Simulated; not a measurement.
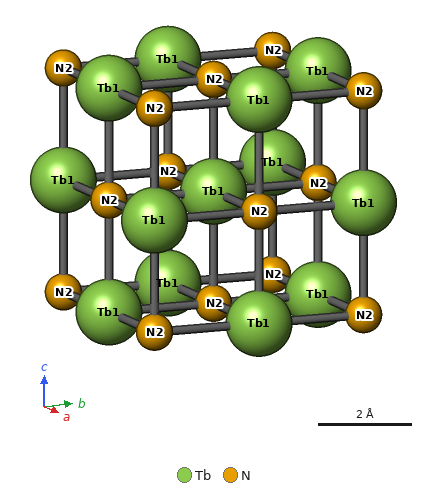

*The input geometry (ball-and-stick view of the cell 4 times as large as that of the calculation, set on its symmetry axes, seen slightly off an axis; atoms are numbered from 1 in the order of the input).*

Near neighbours in the crystal (not all of them lie inside the picture): Tb has 6 N at 2.47 Å; N has 6 Tb at 2.47 Å.

# Run report: TbN, single-point calculation

- system: TbN (Fm-3m, 2 atoms in the cell)
- method: DFT PBE+U+J, spin-orbit coupling, plane waves, PAW, U = 5 eV, J = 0.5 eV on Tb atom 1 f

The structure was built on a prototype by a generator; it need not be a known phase. The run did not end well. It belongs to a series of runs on one base structure; here: random orbitals: harmonics, high filling. Figures and captions count atoms from 1; the log counts them from 0 in places.

### Input
```yaml
crystal:
  lattice:
    - [0.0, 2.46650251, 2.46650251]
    - [2.46650251, 0.0, 2.46650251]
    - [2.46650251, 2.46650251, 0.0]
  atoms:
    - { symbol: Tb, position: [0.5, 0.5, 0.5], spin: 6.0, spin_axis: [0.57735, 0.57735, 0.57735] }
    - { symbol: "N", position: [0.0, 0.0, 0.0] }
basis:
  ecutwfc: 420
  ecutrho_ratio: 4
kpoints:
  mp_grid: { grid: [7, 7, 7] }
hamiltonian:
  xc: pbe
  hubbard:
    sites:
      - { site: 0, l: f, u: 5.0, j: 0.5, starting_ns: [{ occupation_matrix: s0 }] }
    occupation_matrices:
      s0:
        spinor_matrix:
          - [[0.76924, 0.0], [0.0, 0.0], [0.0, 0.0], [0.0, 0.0], [0.0, 0.0], [0.0, 0.0], [0.0, 0.0], [0.27424, -0.27424], [0.0, 0.0], [0.0, 0.0], [0.0, 0.0], [0.0, 0.0], [0.0, 0.0], [0.0, 0.0]]
          - [[0.0, 0.0], [0.76924, 0.0], [0.0, 0.0], [0.0, 0.0], [0.0, 0.0], [0.0, 0.0], [0.0, 0.0], [0.0, 0.0], [0.27424, -0.27424], [0.0, 0.0], [0.0, 0.0], [0.0, 0.0], [0.0, 0.0], [0.0, 0.0]]
          - [[0.0, 0.0], [0.0, 0.0], [0.76924, 0.0], [0.0, 0.0], [0.0, 0.0], [0.0, 0.0], [0.0, 0.0], [0.0, 0.0], [0.0, 0.0], [0.27424, -0.27424], [0.0, 0.0], [0.0, 0.0], [0.0, 0.0], [0.0, 0.0]]
          - [[0.0, 0.0], [0.0, 0.0], [0.0, 0.0], [0.76924, 0.0], [0.0, 0.0], [0.0, 0.0], [0.0, 0.0], [0.0, 0.0], [0.0, 0.0], [0.0, 0.0], [0.27424, -0.27424], [0.0, 0.0], [0.0, 0.0], [0.0, 0.0]]
          - [[0.0, 0.0], [0.0, 0.0], [0.0, 0.0], [0.0, 0.0], [0.76924, 0.0], [0.0, 0.0], [0.0, 0.0], [0.0, 0.0], [0.0, 0.0], [0.0, 0.0], [0.0, 0.0], [0.27424, -0.27424], [0.0, 0.0], [0.0, 0.0]]
          - [[0.0, 0.0], [0.0, 0.0], [0.0, 0.0], [0.0, 0.0], [0.0, 0.0], [0.76924, 0.0], [0.0, 0.0], [0.0, 0.0], [0.0, 0.0], [0.0, 0.0], [0.0, 0.0], [0.0, 0.0], [0.27424, -0.27424], [0.0, 0.0]]
          - [[0.0, 0.0], [0.0, 0.0], [0.0, 0.0], [0.0, 0.0], [0.0, 0.0], [0.0, 0.0], [0.97, 0.0], [0.0, 0.0], [0.0, 0.0], [0.0, 0.0], [0.0, 0.0], [0.0, 0.0], [0.0, 0.0], [0.0, 0.0]]
          - [[0.27424, 0.27424], [0.0, 0.0], [0.0, 0.0], [0.0, 0.0], [0.0, 0.0], [0.0, 0.0], [0.0, 0.0], [0.22076, 0.0], [0.0, 0.0], [0.0, 0.0], [0.0, 0.0], [0.0, 0.0], [0.0, 0.0], [0.0, 0.0]]
          - [[0.0, 0.0], [0.27424, 0.27424], [0.0, 0.0], [0.0, 0.0], [0.0, 0.0], [0.0, 0.0], [0.0, 0.0], [0.0, 0.0], [0.22076, 0.0], [0.0, 0.0], [0.0, 0.0], [0.0, 0.0], [0.0, 0.0], [0.0, 0.0]]
          - [[0.0, 0.0], [0.0, 0.0], [0.27424, 0.27424], [0.0, 0.0], [0.0, 0.0], [0.0, 0.0], [0.0, 0.0], [0.0, 0.0], [0.0, 0.0], [0.22076, 0.0], [0.0, 0.0], [0.0, 0.0], [0.0, 0.0], [0.0, 0.0]]
          - [[0.0, 0.0], [0.0, 0.0], [0.0, 0.0], [0.27424, 0.27424], [0.0, 0.0], [0.0, 0.0], [0.0, 0.0], [0.0, 0.0], [0.0, 0.0], [0.0, 0.0], [0.22076, 0.0], [0.0, 0.0], [0.0, 0.0], [0.0, 0.0]]
          - [[0.0, 0.0], [0.0, 0.0], [0.0, 0.0], [0.0, 0.0], [0.27424, 0.27424], [0.0, 0.0], [0.0, 0.0], [0.0, 0.0], [0.0, 0.0], [0.0, 0.0], [0.0, 0.0], [0.22076, 0.0], [0.0, 0.0], [0.0, 0.0]]
          - [[0.0, 0.0], [0.0, 0.0], [0.0, 0.0], [0.0, 0.0], [0.0, 0.0], [0.27424, 0.27424], [0.0, 0.0], [0.0, 0.0], [0.0, 0.0], [0.0, 0.0], [0.0, 0.0], [0.0, 0.0], [0.22076, 0.0], [0.0, 0.0]]
          - [[0.0, 0.0], [0.0, 0.0], [0.0, 0.0], [0.0, 0.0], [0.0, 0.0], [0.0, 0.0], [0.0, 0.0], [0.0, 0.0], [0.0, 0.0], [0.0, 0.0], [0.0, 0.0], [0.0, 0.0], [0.0, 0.0], [0.97, 0.0]]
    ns_hold: until_converged
scf:
  occupations: { method: gaussian, width: 0.05 }
  lower_state_search: "off"
  max_iter: 150
output:
  forces: true
  stress: true
  eigenvalues: true
  populations: true
  hubbard: { sites: [{ site: 0, l: f }] }
magnetization:
  noncollinear: true
  spin_orbit: true
```

Machine: 2 threads of Arm Neoverse N1, 54 GiB of memory available, shared host.

Command:
```bash
dft run input.yaml --threads 2 --pin off --max-ram 3072MiB --backend cpu --events-out ev --progress --plain --runs-dir out
```

### What the program printed
```
Warning: crystal.symmetry: narrowed to the stabiliser of the occupation matrices — unitary ops 6 → 2, anti-unitary 6 → 0; lowered by the specified shell (site 0, l: f); largest admitted image defect 4.4e-16, smallest excluded 7.0e-1 — at a splitting's scale: the group the occupation matrices' own texture admits
Warning: output.stress: scf.convergence.dr2_threshold = 1e-7 eV (the SCF's general default) is looser than the 2e-10 eV advised for a printed stress (1e-10 eV for each atom of the cell: 2). What an SCF threshold leaves in a stress goes as its square root, and in the free energy as the threshold itself, and one threshold admits the most on a small cell: of the crystals measured, under no hybrid functional and no lock of the moments, on runs that ended without the residual-converged pass, on stresses that held no estimate of that error, the worst erred by over 100 MPa in a component at 1e-7 eV an atom and by under 5 at 1e-10. Set scf.convergence.dr2_threshold to 2e-10 eV or tighter. The threshold is an SCF's pass mark: one that does not reach it within its budget of iterations ends unconverged, or closes short of it on a stop that the run arms, and scf.convergence.dr2_threshold's page says what that costs each kind of run
Tb: projections on atomic orbitals take those of the free atom [Kr 4d10] 4f9 5s2 5p6 5d0 6s2, of charge +0.00 (hamiltonian.pseudopotentials.projection_atoms); the dataset's partial waves leave at most 4.9e-4 of an orbital's norm unspanned inside its sphere
N: projections on atomic orbitals take those of the free atom [He] 2s2 2p3, of charge +0.00 (hamiltonian.pseudopotentials.projection_atoms); the dataset's partial waves leave at most 3.0e-12 of an orbital's norm unspanned inside its sphere
band count auto-derived: 36, from the close of a first SCF at 32 (N_el = 24.0; filled up to band 24; 32 by the electrons, moments and atoms)
Engine: dft, aarch64-unknown-linux-gnu
Pseudopotentials: kind: paw_fr
Pseudopotential: Tb, paw_fr, valence charge 19, recommended cutoff 420 eV (normal), Tb.paw#standard-fr
Pseudopotential: N, paw_fr, valence charge 5, recommended cutoff 420 eV (normal), N.paw#standard-fr
Functional definition: PBE
  parameter kappa = 0.804
  parameter beta = 0.06672455060314922
  exchange = pbe_x(kappa = kappa, mu = beta*pi^2/3)
  correlation = pbe_c(beta = beta)
Crystal: 2 atoms, lattice volume = 30.011 Å³
Basis set: ecut = 420 eV, 561 PW (Γ), exchange–correlation on 48×48×48 points (8 copies of the dense FFT grid, shifted against one another)
Bands: 32, of which v1, the nominal top of the filled ones, is band 24 counted from 1 (23 counted from 0)
Symmetry: 2 space group operations
k-points: 172 of 343
Projection manifold: j_resolved (fully-relativistic pseudo-atomic orbitals)
Non-local potential: Tb, projectors of the file, l = 0: 3, l = 1: 4, l = 2: 4, l = 3: 6
Non-local potential: N, projectors of the file, l = 0: 2, l = 1: 4, l = 2: 2
PAW form: soft (Blöchl's): semilocal exchange-correlation on the pseudo side does not see the compensation charge
PAW one-centre angular grid: Tb, 590 points (default); XC on 64 Gauss nodes
PAW one-centre angular grid: N, 110 points (default); XC on 64 Gauss nodes
Initial density: superposition of atomic densities (chi_scale 0.1, normalization cell)
Starting moments: Σ|m| = 6 μB on 1 of 2 sites
Initial wavefunctions: pseudopotential atomic-orbital guess
Functional: x = pbe(κ = 0.804, μ = 0.2195149727645171), c = pbe(β = 0.06672455060314922)
SCF iter   1: F=—  HF=-10343.026908 eV  |F-HF|=—  |Δ(HF+E_count)|=         —  Δρ=3.05e-1  dr2=1.86e1  dr2_m=1.92e1  ethr=3.10e-3  |M|=6.38e0 ∫|m|=6.56e0 μB  |m|>n=0.0e0 m-floor=0.0e0 τ_xc=1.4e-15 mc-row=0.0e0  β_m=1.00  ⟨swp⟩=6.1  Hψ=27582  notcnv=0  defer=3
preconditioner: auto → Kerker (q_TF=auto, 2.629 Å⁻¹)  [metal: Δε(μ)=0.003 eV  Ē_g=12.844 eV  σ=0.050 eV  W_gap=0.03  n_scr=14 (ndim 8)  ℏωp=31.8 eV  f_vac=0.000  D(μ)=2.55/eV (n_scr^D=26)]
spin=Noncollinear: Kerker preconditioning applied to the charge; magnetization (m_x, m_y, m_z) channels mix plain (no charge-response kernel on spin).
SCF iter   2: F=—  HF=-10335.559519 eV  |F-HF|=—  |Δ(HF+E_count)|=    7.47e0  Δρ=9.27e-2  dr2=3.51e0  dr2_m=5.74e-2  ethr=3.10e-3  |M|=6.00e0 ∫|m|=6.22e0 μB  |m|>n=1.2e-3 m-floor=1.2e-3 τ_xc=1.2e-3 mc-row=1.2e-3  β_m=0.30  ⟨swp⟩=4.4  Hψ=15902  notcnv=0  defer=293
SCF iter   3: F=—  HF=-10338.368349 eV  |F-HF|=—  |Δ(HF+E_count)|=    2.81e0  Δρ=4.58e-2  dr2=4.98e-1  dr2_m=1.83e-2  ethr=3.10e-3  |M|=6.01e0 ∫|m|=6.23e0 μB  |m|>n=0.0e0 m-floor=0.0e0 τ_xc=2.7e-3 mc-row=0.0e0  β_m=0.30  ⟨swp⟩=3.3  Hψ=12996  notcnv=0  defer=284
SCF iter   4: F=—  HF=-10339.744422 eV  |F-HF|=—  |Δ(HF+E_count)|=    1.38e0  Δρ=3.07e-2  dr2=1.70e-1  dr2_m=8.10e-3  ethr=2.07e-3  |M|=6.00e0 ∫|m|=6.22e0 μB  |m|>n=0.0e0 m-floor=0.0e0 τ_xc=3.0e-3 mc-row=0.0e0  β_m=0.30  ⟨swp⟩=3.0  Hψ=12962  notcnv=0  defer=279
SCF iter   5: F=—  HF=-10340.444006 eV  |F-HF|=—  |Δ(HF+E_count)|=   7.00e-1  Δρ=9.55e-3  dr2=9.89e-3  dr2_m=6.02e-3  ethr=7.09e-4  |M|=6.00e0 ∫|m|=6.20e0 μB  |m|>n=0.0e0 m-floor=0.0e0 τ_xc=2.9e-3 mc-row=0.0e0  β_m=0.30  ⟨swp⟩=3.3  Hψ=11946  notcnv=0  defer=273
SCF iter   6: F=—  HF=-10340.764275 eV  |F-HF|=—  |Δ(HF+E_count)|=   3.20e-1  Δρ=8.94e-3  dr2=9.51e-3  dr2_m=3.19e-3  ethr=4.12e-5  |M|=6.00e0 ∫|m|=6.19e0 μB  |m|>n=0.0e0 m-floor=0.0e0 τ_xc=2.7e-3 mc-row=0.0e0  β_m=0.30  ⟨swp⟩=2.9  Hψ=12564  notcnv=0  defer=267
Mixer restart at iter 6: flushing history
spin-set hold released at iteration 6 (site moments contracting): the magnetisation degrees of freedom join the quasi-Newton model from the next iteration; the mixer history was flushed
SCF iter   7: F=—  HF=-10340.917207 eV  |F-HF|=—  |Δ(HF+E_count)|=   1.53e-1  Δρ=6.93e-3  dr2=6.18e-3  dr2_m=1.66e-3  ethr=3.96e-5  |M|=6.00e0 ∫|m|=6.18e0 μB  |m|>n=0.0e0 m-floor=0.0e0 τ_xc=2.5e-3 mc-row=0.0e0  β_m=0.65  ⟨swp⟩=2.8  Hψ=11045  notcnv=0  defer=267
SCF iter   8: F=—  HF=-10341.068324 eV  |F-HF|=—  |Δ(HF+E_count)|=   1.51e-1  Δρ=1.08e-3  dr2=2.40e-4  dr2_m=1.22e-4  ethr=2.57e-5  |M|=6.00e0 ∫|m|=6.17e0 μB  |m|>n=0.0e0 m-floor=0.0e0 τ_xc=2.1e-3 mc-row=0.0e0  β_m=0.64  ⟨swp⟩=3.4  Hψ=12168  notcnv=0  defer=267
SCF iter   9: F=—  HF=-10341.068301 eV  |F-HF|=—  |Δ(HF+E_count)|=   2.22e-5  Δρ=6.37e-4  dr2=9.00e-5  dr2_m=2.74e-5  ethr=1.00e-6  |M|=6.00e0 ∫|m|=6.16e0 μB  |m|>n=0.0e0 m-floor=0.0e0 τ_xc=2.1e-3 mc-row=0.0e0  β_m=0.63  ⟨swp⟩=2.8  Hψ=12239  notcnv=0  defer=266
SCF iter  10: F=—  HF=-10341.068304 eV  |F-HF|=—  |Δ(HF+E_count)|=   2.72e-6  Δρ=2.32e-4  dr2=1.41e-5  dr2_m=8.49e-6  ethr=3.75e-7  |M|=6.00e0 ∫|m|=6.16e0 μB  |m|>n=0.0e0 m-floor=0.0e0 τ_xc=2.1e-3 mc-row=0.0e0  β_m=0.81  ⟨swp⟩=2.6  Hψ=10556  notcnv=0  defer=265
SCF iter  11: F=—  HF=-10341.068324 eV  |F-HF|=—  |Δ(HF+E_count)|=   2.04e-5  Δρ=1.99e-4  dr2=8.57e-6  dr2_m=1.26e-6  ethr=5.86e-8  |M|=6.00e0 ∫|m|=6.16e0 μB  |m|>n=0.0e0 m-floor=0.0e0 τ_xc=2.1e-3 mc-row=0.0e0  β_m=0.76  ⟨swp⟩=2.6  Hψ=9707  notcnv=0  defer=262
SCF iter  12: F=—  HF=-10341.068325 eV  |F-HF|=—  |Δ(HF+E_count)|=   8.56e-7  Δρ=4.37e-5  dr2=6.95e-7  dr2_m=2.61e-7  ethr=3.57e-8  |M|=6.00e0 ∫|m|=6.16e0 μB  |m|>n=0.0e0 m-floor=0.0e0 τ_xc=2.1e-3 mc-row=0.0e0  β_m=0.84  ⟨swp⟩=2.5  Hψ=8022  notcnv=0  defer=262
SCF iter  13: F=—  HF=-10341.068326 eV  |F-HF|=—  |Δ(HF+E_count)|=   4.30e-7  Δρ=1.64e-5  dr2=7.21e-8  dr2_m=5.22e-8  ethr=2.90e-9  |M|=6.00e0 ∫|m|=6.16e0 μB  |m|>n=0.0e0 m-floor=0.0e0 τ_xc=2.1e-3 mc-row=0.0e0  β_m=0.84  ⟨swp⟩=3.1  Hψ=8829  notcnv=0  defer=262
Mixer restart at iter 13: flushing history
SCF iter  14: F=—  HF=-10341.068346 eV  |F-HF|=—  |Δ(HF+E_count)|=         —  Δρ=3.90e-5  dr2=4.61e-7  dr2_m=6.84e-8  ethr=3.00e-10  |M|=6.00e0 ∫|m|=6.16e0 μB  |m|>n=0.0e0 m-floor=0.0e0 τ_xc=2.1e-3 mc-row=0.0e0  β_m=0.84  ⟨swp⟩=3.1  Hψ=9596  notcnv=0  defer=262
SCF iter  15: F=—  HF=-10341.164974 eV  |F-HF|=—  |Δ(HF+E_count)|=   9.66e-2  Δρ=3.40e-3  dr2=4.67e-5  dr2_m=1.98e-3  ethr=3.00e-10  |M|=5.98e0 ∫|m|=6.14e0 μB  |m|>n=0.0e0 m-floor=0.0e0 τ_xc=2.1e-3 mc-row=0.0e0  β_m=0.27  ⟨swp⟩=9.2  Hψ=26535  notcnv=0  defer=262
SCF iter  16: F=—  HF=-10341.184196 eV  |F-HF|=—  |Δ(HF+E_count)|=   1.92e-2  Δρ=3.54e-3  dr2=5.53e-5  dr2_m=2.12e-3  ethr=3.00e-10  |M|=5.97e0 ∫|m|=6.13e0 μB  |m|>n=0.0e0 m-floor=0.0e0 τ_xc=2.4e-3 mc-row=0.0e0  β_m=0.08  ⟨swp⟩=7.4  Hψ=22187  notcnv=0  defer=263
SCF iter  17: F=—  HF=-10341.202298 eV  |F-HF|=—  |Δ(HF+E_count)|=         —  Δρ=2.91e-3  dr2=6.53e-5  dr2_m=1.46e-3  ethr=3.00e-10  |M|=5.96e0 ∫|m|=6.12e0 μB  |m|>n=0.0e0 m-floor=0.0e0 τ_xc=2.8e-3 mc-row=0.0e0  β_m=0.10  ⟨swp⟩=8.1  Hψ=28279  notcnv=0  defer=263
SCF iter  18: F=—  HF=-10341.221457 eV  |F-HF|=—  |Δ(HF+E_count)|=   1.92e-2  Δρ=2.49e-3  dr2=1.22e-4  dr2_m=1.14e-3  ethr=3.00e-10  |M|=5.95e0 ∫|m|=6.11e0 μB  |m|>n=0.0e0 m-floor=0.0e0 τ_xc=3.2e-3 mc-row=0.0e0  β_m=0.18  ⟨swp⟩=9.0  Hψ=31467  notcnv=0  defer=264
SCF iter  19: F=—  HF=-10341.275667 eV  |F-HF|=—  |Δ(HF+E_count)|=   5.42e-2  Δρ=2.50e-3  dr2=1.63e-4  dr2_m=7.15e-4  ethr=3.00e-10  |M|=5.92e0 ∫|m|=6.08e0 μB  |m|>n=0.0e0 m-floor=0.0e0 τ_xc=4.5e-3 mc-row=0.0e0  β_m=0.73  ⟨swp⟩=9.8  Hψ=34705  notcnv=0  defer=266
SCF iter  20: F=—  HF=-10341.341430 eV  |F-HF|=—  |Δ(HF+E_count)|=   6.58e-2  Δρ=7.47e-3  dr2=8.23e-4  dr2_m=4.84e-3  ethr=3.00e-10  |M|=5.80e0 ∫|m|=5.97e0 μB  |m|>n=0.0e0 m-floor=0.0e0 τ_xc=7.4e-3 mc-row=0.0e0  β_m=0.86  ⟨swp⟩=8.7  Hψ=31730  notcnv=0  defer=262
SCF iter  21: F=—  HF=-10341.353359 eV  |F-HF|=—  |Δ(HF+E_count)|=   1.19e-2  Δρ=3.05e-3  dr2=4.12e-4  dr2_m=9.22e-4  ethr=3.00e-10  |M|=5.80e0 ∫|m|=5.97e0 μB  |m|>n=0.0e0 m-floor=0.0e0 τ_xc=7.5e-3 mc-row=0.0e0  β_m=0.93  ⟨swp⟩=8.6  Hψ=32303  notcnv=0  defer=262
SCF iter  22: F=—  HF=-10341.374049 eV  |F-HF|=—  |Δ(HF+E_count)|=   2.07e-2  Δρ=3.34e-3  dr2=1.06e-3  dr2_m=1.14e-3  ethr=3.00e-10  |M|=5.78e0 ∫|m|=5.96e0 μB  |m|>n=0.0e0 m-floor=0.0e0 τ_xc=8.2e-3 mc-row=0.0e0  β_m=0.97  ⟨swp⟩=8.6  Hψ=30985  notcnv=0  defer=262
SCF iter  23: F=—  HF=-10341.384878 eV  |F-HF|=—  |Δ(HF+E_count)|=   1.08e-2  Δρ=3.21e-3  dr2=5.95e-4  dr2_m=1.15e-3  ethr=3.00e-10  |M|=5.79e0 ∫|m|=5.97e0 μB  |m|>n=0.0e0 m-floor=0.0e0 τ_xc=8.1e-3 mc-row=0.0e0  β_m=0.98  ⟨swp⟩=8.5  Hψ=32959  notcnv=0  defer=261
SCF iter  24: F=—  HF=-10341.385210 eV  |F-HF|=—  |Δ(HF+E_count)|=   3.32e-4  Δρ=2.59e-3  dr2=4.30e-4  dr2_m=7.31e-4  ethr=3.00e-10  |M|=5.80e0 ∫|m|=5.98e0 μB  |m|>n=0.0e0 m-floor=0.0e0 τ_xc=8.0e-3 mc-row=0.0e0  β_m=0.99  ⟨swp⟩=8.0  Hψ=26937  notcnv=0  defer=261
SCF iter  25: F=—  HF=-10341.403998 eV  |F-HF|=—  |Δ(HF+E_count)|=   1.88e-2  Δρ=3.32e-3  dr2=7.43e-4  dr2_m=1.16e-3  ethr=3.00e-10  |M|=5.80e0 ∫|m|=5.99e0 μB  |m|>n=0.0e0 m-floor=0.0e0 τ_xc=8.0e-3 mc-row=0.0e0  β_m=1.00  ⟨swp⟩=8.9  Hψ=32136  notcnv=0  defer=261
SCF iter  26: F=—  HF=-10341.406346 eV  |F-HF|=—  |Δ(HF+E_count)|=   2.35e-3  Δρ=3.32e-3  dr2=8.05e-4  dr2_m=1.13e-3  ethr=3.00e-10  |M|=5.80e0 ∫|m|=5.99e0 μB  |m|>n=0.0e0 m-floor=0.0e0 τ_xc=8.0e-3 mc-row=0.0e0  β_m=1.00  ⟨swp⟩=8.1  Hψ=25157  notcnv=0  defer=261
SCF iter  27: F=—  HF=-10341.425698 eV  |F-HF|=—  |Δ(HF+E_count)|=   1.94e-2  Δρ=4.47e-3  dr2=2.93e-3  dr2_m=2.06e-3  ethr=3.00e-10  |M|=5.81e0 ∫|m|=5.99e0 μB  |m|>n=0.0e0 m-floor=0.0e0 τ_xc=8.1e-3 mc-row=0.0e0  β_m=1.00  ⟨swp⟩=8.2  Hψ=30734  notcnv=0  defer=261
SCF iter  28: F=—  HF=-10341.451979 eV  |F-HF|=—  |Δ(HF+E_count)|=   2.63e-2  Δρ=7.01e-3  dr2=1.18e-2  dr2_m=4.34e-3  ethr=3.00e-10  |M|=5.82e0 ∫|m|=6.01e0 μB  |m|>n=0.0e0 m-floor=0.0e0 τ_xc=8.1e-3 mc-row=0.0e0  β_m=0.61  ⟨swp⟩=8.3  Hψ=32176  notcnv=0  defer=266
SCF iter  29: F=—  HF=-10341.485897 eV  |F-HF|=—  |Δ(HF+E_count)|=   3.39e-2  Δρ=1.27e-2  dr2=4.03e-2  dr2_m=8.61e-3  ethr=3.00e-10  |M|=5.81e0 ∫|m|=6.01e0 μB  |m|>n=0.0e0 m-floor=0.0e0 τ_xc=8.5e-3 mc-row=0.0e0  β_m=0.45  ⟨swp⟩=10.2  Hψ=36296  notcnv=0  defer=261
SCF iter  30: F=—  HF=-10341.467620 eV  |F-HF|=—  |Δ(HF+E_count)|=   1.83e-2  Δρ=5.20e-3  dr2=2.96e-3  dr2_m=1.73e-3  ethr=3.00e-10  |M|=5.81e0 ∫|m|=6.00e0 μB  |m|>n=0.0e0 m-floor=0.0e0 τ_xc=8.3e-3 mc-row=0.0e0  β_m=1.00  ⟨swp⟩=8.9  Hψ=35005  notcnv=0  defer=262
```

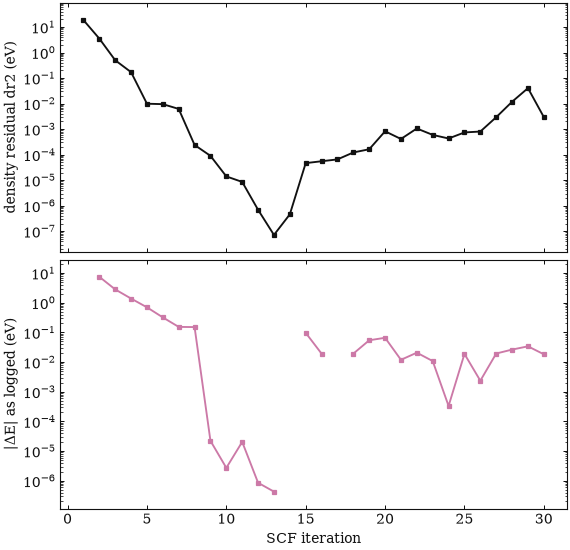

*Convergence of the self-consistent field: density residual dr2 and size of the energy change against the SCF iteration.*

The run ended after 30 iterations.

```
Error: SIGTERM received: cancelled by the caller after 30 completed SCF iterations
```

### Outcome

```tsv
quantity	value
outcome	stopped at the time limit
space group (tolerance 0.01 Å)	Fm-3m (225)
wall time	3.4 min (CPU time 6.8 min)
peak memory	0.79 GiB
```

### Diagnosis

The run was cut off by its time limit, so the output is incomplete. Warnings of the run: the SCF threshold is looser than advised for the printed stress; the occupation matrices lower the symmetry.
